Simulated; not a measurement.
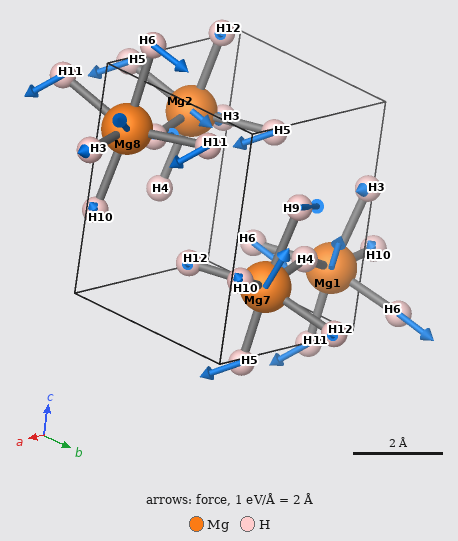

Starting geometry of a crystal of MgH$_{2}$ (built on the TiO2-15 type type) with the computed forces as blue arrows. A ball-and-stick model of the cell of the calculation, seen slightly off an axis.

Case: shaken.

The calculation used DFT, PBEsol, plane waves, PAW.

The input:
```yaml
crystal:
  lattice:
    - [5.3955134446, -5.3611388648, -0.0088327575]
    - [2.7411081738, 2.7239660797, -0.0105103299]
    - [-2.6606636474, -0.0267006138, 4.6767219887]
  atoms:
    - { symbol: Mg, position: [0.0714692674, 0.861658829, 0.2445892396] }
    - { symbol: Mg, position: [0.4390550554, 0.121704039, 0.7509977197] }
    - { symbol: H, position: [0.1617755239, 0.1008551959, 0.6765909743] }
    - { symbol: H, position: [0.3391590476, 0.9031574944, 0.3337210767] }
    - { symbol: H, position: [0.4523645994, 0.6855990296, 0.8333153807] }
    - { symbol: H, position: [0.0438021305, 0.3139552561, 0.180965908] }
    - { symbol: Mg, position: [0.5589340331, 0.858997372, 0.2297216753] }
    - { symbol: Mg, position: [0.9223603815, 0.122790679, 0.7412807731] }
    - { symbol: H, position: [0.6741072184, 0.0985253513, 0.6653791335] }
    - { symbol: H, position: [0.8270697265, 0.9132370134, 0.3109980098] }
    - { symbol: H, position: [0.9537558994, 0.6860186258, 0.8450880035] }
    - { symbol: H, position: [0.5532732574, 0.3403168941, 0.1734833034] }
kpoints:
  mp_grid: { grid: [4, 6, 4] }
hamiltonian:
  xc: pbesol
scf:
  occupations: { method: fermi_dirac, width: 0.05 }
relax:
  f_tol: 0.01
  cell: {}
  max_steps: 120
```

### What follows when this structure is relaxed?

It isn't relaxed: the largest force vector, on H9, is 0.76 eV/Å. The final displacements follow the starting forces only in part (cosine between the two patterns 0.78). The atom that moves furthest relative to the cell is H11 (0.12 Å roughly along [0 −1 −1]). Largest moves by element: H 0.12 Å, Mg 0.10 Å. The volume changes by −1.9 %, with a 7.606 → 7.595 Å (−0.1 %), b 3.864 → 3.798 Å (−1.7 %), c 5.381 → 5.384 Å (+0.1 %), α 110.9° → 110.6°, β 110.4° → 110.6°, γ 89.6° → 90.0°. Among the contacts that change: Mg8–H9 1.783 → 1.932 Å, Mg2–H5 2.059 → 1.932 Å, H5–Mg7 1.854 → 1.978 Å, Mg8–H11 2.038 → 1.932 Å. Bond angles that change, for instance: H3–Mg1–H11 170.4° → 179.8°, H11–Mg8–H11 151.7° → 158.7°, Mg8–H11–Mg8 151.7° → 158.7°. The space group (tolerance 0.01 Å) goes from P1 (No. 1) to I4_1/amd (No. 141). The energy falls by 16.9 meV per atom in 3 accepted moves (4 points after the start). The largest force component goes from 0.57 to 0.0011 eV/Å. The pressure goes from −0.39 to −0.01 GPa. At 1 point the geometry stayed and the basis and grid were re-selected for the new cell (energy shift of 0.1 meV per atom at most each time). Cost: 8.6 s on 1 × NVIDIA H100 80GB HBM3 with 2 threads of AMD EPYC 7R13 Processor (Zen 3) (shared host), peak memory 1.3 GiB.
